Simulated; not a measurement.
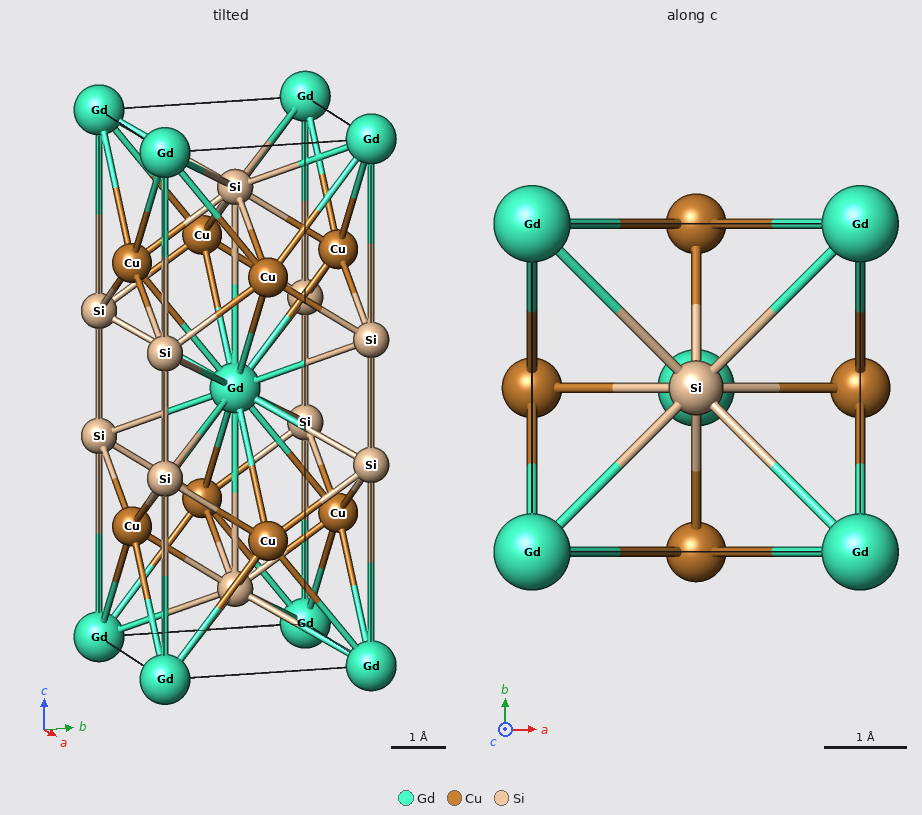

Structure drawing (ball-and-stick), viewed slightly off an axis and along the c axis. The frame is the conventional unit cell; atoms at its boundary are shown with their periodic copies. Cell: a = 4.012 Å, b = 4.012 Å, c = 9.981 Å, α = 90.00°, β = 90.00°, γ = 90.00°.

Describe the arrangement of the atoms.

It has the composition GdCu₂Si₂. The lattice is body-centred tetragonal and the space group I4/mmm (No. 139). The arrangement is known as ThCr₂Si₂ type. Content of the cell: 2 Gd, 4 Cu, 4 Si (Z = 2). The neighbours of Gd are ten Si and eight Cu (about 3.1 to 3.8 Å to Si, 3.2 Å to Cu). The coordination shell of Si holds five Gd, four Cu and one Si (about 3.1 to 3.8 Å to Gd, 2.4 Å to Cu, 2.4 Å to Si). Some metal-metal contacts may not be counted. The bonds build a three-dimensional framework.

Its origin is a structure type known for this compound. Earlier steps of the study may have refined or changed the cell and positions. It went into a calculation with the program.

Run time: the HSE06 single point behind this (5 atoms in its input) took 7.2 min of wall time on 4 threads of Arm Neoverse V2, with a peak memory of 6.1 GiB. The host was shared with other jobs. The program was a development build.
